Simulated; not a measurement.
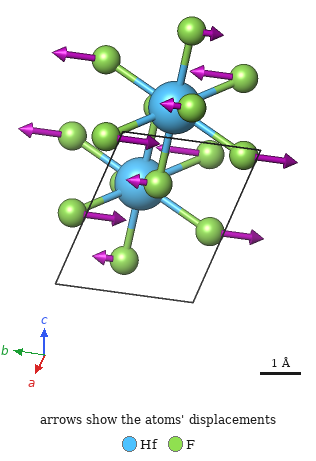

One vibrational mode of a free-standing layer of HfF$_{4}$ (a generated structure) at the zone centre. The purple arrows give the relative displacements of the atoms. The picture is a ball-and-stick view of the 2 × 1 repeat of the cell, outlined in the plane, without the vacuum, seen from a free direction.

These are results of DFT PBE, scalar-relativistic, plane waves, PAW, not measurements.

Input file:
```yaml
crystal:
  lattice:
    - [3.5773809547, 0.0, 0.0]
    - [0.0, 3.5773809547, 0.0]
    - [0.0, 0.0, 28.50221224]
  atoms:
    - { symbol: Hf, position: [0.5, 0.5, 0.2982224653] }
    - { symbol: F, position: [0.5, 0.0, 0.3391552068] }
    - { symbol: F, position: [0.0, 0.5, 0.2572897238] }
    - { symbol: F, position: [0.5, 0.0, 0.2572897238] }
    - { symbol: F, position: [0.0, 0.5, 0.3391552068] }
  periodic: [true, true, false]
basis:
  ecutwfc: 420
kpoints:
  mp_grid: { grid: [6, 6, 1] }
hamiltonian:
  xc: pbe
scf:
  occupations: { method: fixed }
output:
  eigenvalues: true
phonons:
  method: dfpt
  eigenvectors: true
```

Run as
```bash
dft run input.yaml --threads 1 --pin off --max-ram 2048MiB --backend cpu --events-out ev --progress --plain --runs-dir out
```

Frequencies are those without the non-analytic (LO–TO) term.

Question: Give the symmetry, activity and frequency of this mode.

Answer: This is the E_g mode (doubly degenerate; one member of the set is drawn) at 412 cm⁻¹, optical level 5 of 8, counted from below, Raman-active by symmetry. The Hf atoms stay at rest; all motion is along b of the drawn cell; atoms of one kind move against one another, with no net shift of their sublattice; it stretches the shortest F–Hf bonds (2.14 Å).

The PBE phonon run behind this took 3.8 min of wall time on one thread of Intel Xeon Platinum 8259CL (Skylake/Cascade Lake), with a peak memory of 1.1 GiB. The host was shared, so the time is rough. The program was a development build.
